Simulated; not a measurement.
MoSe

Input

```
crystal:
  lattice:
    - [4.0730809121, 0.0, 0.0]
    - [-2.0365404561, 3.5273915416, 0.0]
    - [0.0, 0.0, 5.0985318699]
  atoms:
    - { symbol: Mo, position: [0.0, 0.0, 0.0], spin: 3.0 }
    - { symbol: Mo, position: [0.0, 0.0, 0.5], spin: -3.0 }
    - { symbol: Se, position: [0.3333333333, 0.6666666667, 0.25] }
    - { symbol: Se, position: [0.6666666667, 0.3333333333, 0.75] }
basis:
  ecutwfc: 420
  ecutrho_ratio: 4
kpoints:
  mp_grid: { grid: [10, 10, 6] }
hamiltonian:
  xc: pbe
scf:
  occupations: { method: gaussian, width: 0.05 }
output:
  forces: true
  stress: true
  eigenvalues: true
  populations: true
  write_density: true
  write_potential: true
  elf: true
  volumetric_format: npy
magnetization:
  spin_polarized: true
```

Command:

```sh
dft run input.yaml --threads 2 --pin off --max-ram 2662MiB --backend cpu --events-out ev --progress --plain --runs-dir out
```

Below, planes, directions and counts refer to the conventional cell (a = 4.07 Å, b = 4.07 Å, c = 5.10 Å, α = 90.00°, β = 90.00°, γ = 120.00°).

Space group P6₃/mmc (the run itself found P-3m1); started from the NiAs prototype, which need not be the ambient phase; the program warned that a starting moment wasn't kept; spin-polarised, but the moments vanished.

These are results of DFT PBE, scalar-relativistic, plane waves, PAW, not measurements.

What can the converged valence pseudo-density and electron localisation function tell about the bonding?

Answer. Mo–Mo (2.55 Å): ρ is about 0.55 e/Å³ halfway; the ELF is about 0.35 at the midpoint.
Mo–Se (2.67 Å): the density is about 0.37 e/Å³ at the midpoint; the ELF is about 0.35 at the midpoint.

Does the calculation give a band gap?

Answer. It has no gap at the Fermi level in this calculation; for some compounds with open d or f shells that is a failure of the functional, or of the magnetic order tried, and not a property.

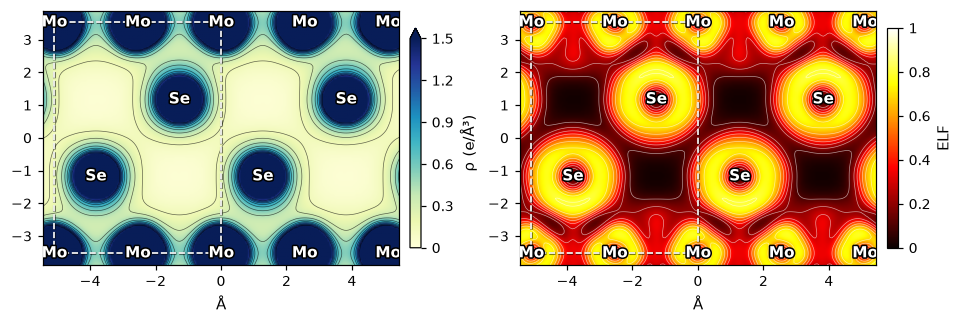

Computed valence pseudo-density and electron localisation function on the (110) plane of the conventional cell, in this order. 

The density is the valence pseudo-density of a PAW calculation; it isn't the true density close to the nuclei.

Time and hardware: the PBE single point behind this (4 atoms in its input) took 44 s of wall time on 2 threads of Arm Neoverse V2, with a peak memory of 0.71 GiB. The host was shared with other jobs. The program was a development build.
